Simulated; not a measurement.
System: CsCl-type BaS, space group Pm-3m (No. 221), 2 atoms in the cell; at the first point, cubic a = 3.840 Å, relaxed at zero pressure beforehand. The cell is squeezed uniformly and kept in this structure, whether or not it stays the stable one. PBE, all-electron LAPW, no spin polarisation, no spin-orbit coupling, 10×10×10 k mesh.

How will the gap change from 0 GPa to 245 GPa?

Answer. The gap falls from 1.57 eV at 0 GPa to 1.02 eV at 16 GPa and closes on the mesh between 16 GPa and 67 GPa.

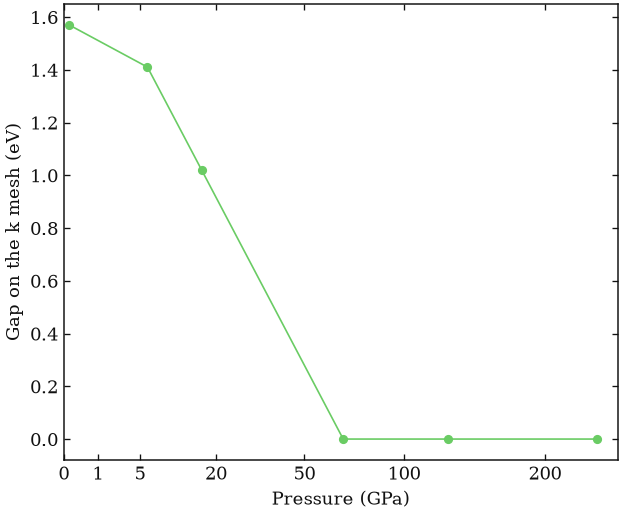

Smallest gap on the k mesh (the pressure axis goes as the square root).

| pressure | gap (eV) | V/V0 |
| --- | --- | --- |
| 0 GPa | 1.57 | 1.00 |
| 6 GPa | 1.41 | 0.90 |
| 16 GPa | 1.02 | 0.80 |
| 67 GPa | none | 0.60 |
| 127 GPa | none | 0.50 |
| 245 GPa | none | 0.40 |

Spin-orbit coupling is left out, which matters for Ba. The usual form of BaS is rocksalt. LDA, GGA and most meta-GGA functionals understate gaps.

Timing: 6 timed runs behind this (inputs of 2 atoms) took 5.2 to 8.4 s of wall time each (median 6.4 s), on one thread of Intel Xeon 6975P-C (Granite Rapids). The hosts were shared, and the program was a development build.
